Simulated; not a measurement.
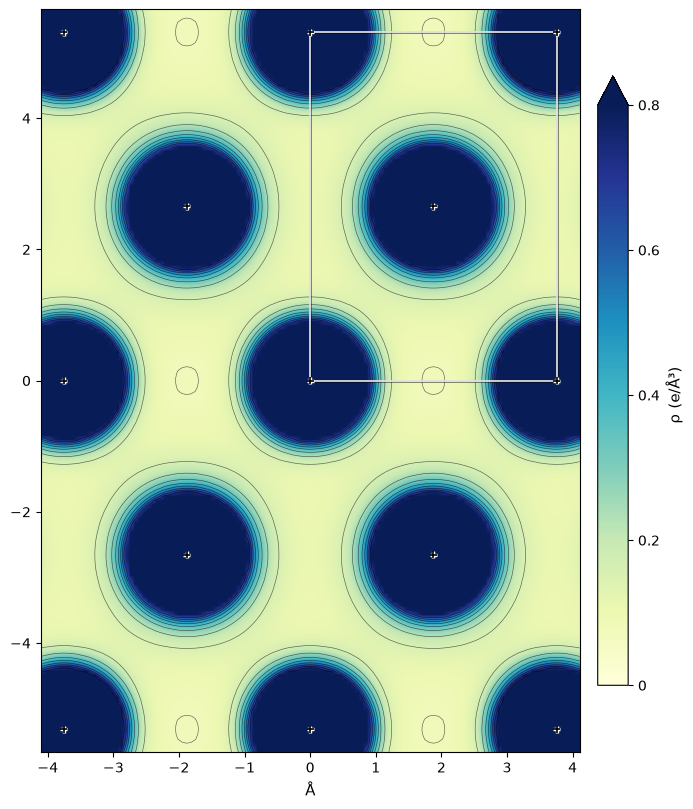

The valence pseudo-density on a plane through atoms (crosses mark nuclei in the plane).

All numbers below come from DFT PBE, scalar-relativistic, plane waves, PAW; 4f electrons in the core of a trivalent norm-conserving potential.

Candidates:
A. ErB2C2, a = 2.85 Å, b = 2.85 Å, c = 7.62 Å, α = 90.00°, β = 90.00°, γ = 120.00°. Space group P-3m1; a generated structure, not necessarily the stable one; computed without spin polarisation; no Hubbard U on the f states and no spin–orbit coupling.
B. TmCd, a = 3.76 Å, b = 3.76 Å, c = 3.76 Å, α = 90.00°, β = 90.00°, γ = 90.00°. Space group Pm-3m; a generated structure, not necessarily the stable one; changed on purpose from its base cell (volume × 1.06); computed pressure about −3 GPa in this cell; computed without spin polarisation; no Hubbard U on the f states and no spin–orbit coupling.

Question: Which candidate gave the map?

Answer: Candidate B: TmCd on the (101) plane of the conventional cell, which holds Tm and Cd. Tm–Cd (3.25 Å): ρ at the midpoint is about 0.14 e/Å³.

Wall times: PBE single point (2 atoms), 5.8 s; PBE cell relaxation (5 atoms), 1.8 min. They ran on one thread of Intel Xeon 6975P-C (Granite Rapids). This isn't a like-for-like benchmark. The hosts were shared with other jobs. The program was a development build.
